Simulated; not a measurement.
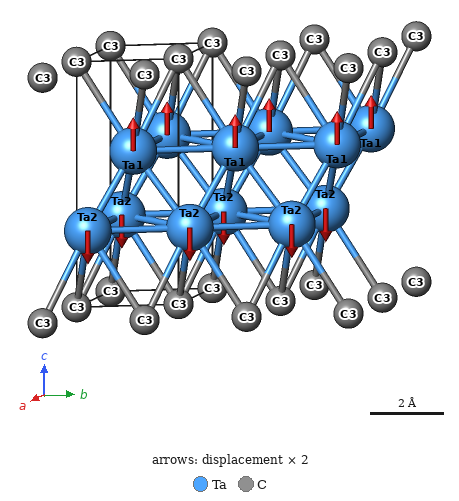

This is a relaxation of solid Ta$_{2}$C (a generated structure, set up in P-3m1) (coarse preliminary run). The starting structure is drawn; red arrows show the displacements (the part carried along by the change of the cell is left out), magnified 2 times.

The picture is a ball-and-stick view of the cell of the calculation, repeated 2 × 3 × 1 with one cell outlined, seen slightly off an axis.

These are results of an electronic-structure code, DFT PBE, scalar-relativistic, plane waves, PAW, not measurements. Set-up: plane-wave cutoff 420 eV; k-point mesh 6 × 6 × 4; occupations gaussian; smearing width 0.1 eV; no spin polarisation; cell and atoms relaxed; force threshold 0.04 eV/Å; at most 70 steps.

Which element moves most?

Tantalum: up to 0.47 Å, against 0.00 Å for carbon.

Describe the change and its energy.

The energy falls by 2726 meV per atom in 9 accepted moves (10 points after the start). Largest force component: 5.9 eV/Å at the start, 0.0031 eV/Å at the end. Pressure: 5.28 GPa at the start and 0.17 GPa at the end. The SCF was repeated once at an unchanged geometry on a basis and grid sized afresh for the cell, which shifted the energy by 2.5 meV per atom at most. The largest moves relative to the cell, 0.47 Å, are those of Ta1 and Ta2. Ta2 goes along −c. C stays in place. Cell: a = b 2.875 → 3.117 Å (+8.4 %), c 6.888 → 4.963 Å (−28.0 %). Volume −15.3 %. Some distances before and after: Ta1–Ta2 5.097 → 3.099 Å, Ta1–C3 2.926 → 2.198 Å, Ta1–Ta2 (another image) 2.653 → 3.031 Å, Ta1–Ta1 2.875 → 3.117 Å. New near contacts form: Ta1–Ta2 (5.10 → 3.10 Å). Among the angles between lasting bonds that change: Ta1–C3–Ta2 121.1° → 89.7°, Ta1–C3–Ta1 58.9° → 90.3°. The space group stays P-3m1 (No. 164). Cost: 22 s on 1 thread of Intel(R) Xeon(R) Processor @ 2.70GHz, with other jobs on the host, peak memory 0.35 GiB.
